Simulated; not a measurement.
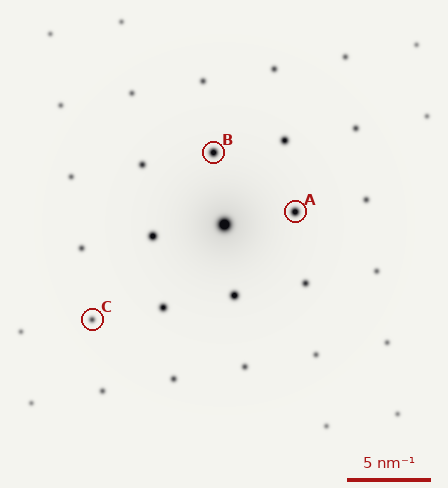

Simulated selected-area electron diffraction pattern (200 kV, kinematic approximation, thin crystal, B = 0.5 Å² for all atoms). The zone axis points towards the electron source and the pattern is seen from the source side.

The sample is SmB2, space group P6/mmm (No. 191), a = 3.214 Å, c = 4.078 Å (hexagonal axes). Structure: the end point of a relaxation with DFT PBEsol, scalar-relativistic, plane waves, PAW.

```
Sm B
1.0
     3.21372    0.00000    0.00000
    -1.60686    2.78316    0.00000
     0.00000    0.00000    4.07796
Sm B
1 2
Direct
  0.00000 0.00000 0.00000
  0.33333 0.66667 0.50000
  0.66667 0.33333 0.50000
```

Spot A is indexed 0 -1 1 and spot B 1 -1 -1.

Index the other marked spot.

Answer. C = −2A − B = -1 3 -1 (d = 1.019 Å).

Which zone axis is this?

Answer. The cross product of A and B is parallel to [211]; every spot obeys hu + kv + lw = 0.

What are the spacings of A and B and the angle between them?

Answer. d(A) = 2.299 Å, d(B) = 2.299 Å, and the angle is 88.7°.

The PBEsol cell relaxation behind this (3 atoms in its input) needed 43 s of wall time on 4 threads (processor not recorded). The program was a development build.
